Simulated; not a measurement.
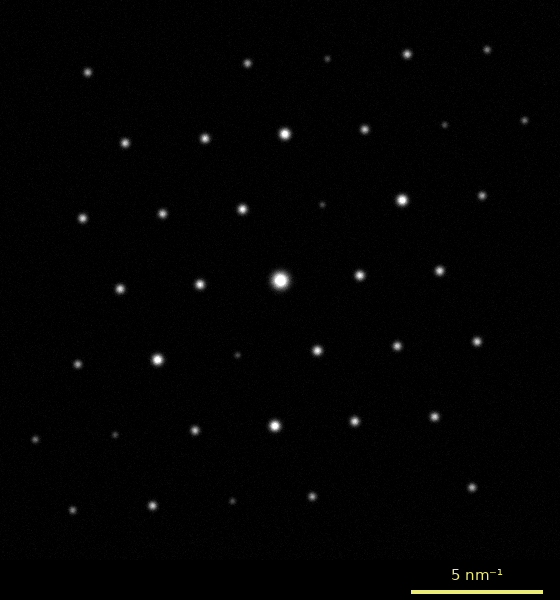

The pattern is a kinematic simulation for 120 kV electrons (no multiple scattering; isotropic B = 0.8 Å²).

Phase: ThCl4, space group I4_1/amd (No. 141), a = 8.55 Å, c = 7.76 Å. Structure: coordinates from a relaxation at fixed volume with the program, DFT PBE, scalar-relativistic, plane waves, PAW.

Q: Which low-index zone axis gives this pattern?

A: The spots form a centred rectangular net with both shortest vectors at d = 3.27 Å, 65.3° apart. They index as -1 1 2 and 1 -1 2, so the zone axis is [110] (or an equivalent direction of <110>).

Q: Which reflections of this zone are missing, and why?

A: The lattice centring (I) removes all reflections that break h + k + l = 2n; a glide plane extinguishes reflections such as 1 -1 0, 2 -2 -2, 2 -2 2; a screw axis and a glide plane both extinguish reflections such as 0 0 2, 0 0 6; reflections such as 3 -3 -6, 3 -3 6 are allowed by the space group alone, but for these atoms absent or too weak to see.

Run time: the PBE fixed-volume relaxation behind this (10 atoms in its input) took 8.3 s (wall time) on 8 threads of Arm Neoverse V1, with a peak memory of 1.1 GiB. The host was shared with other jobs. The program was a development build.
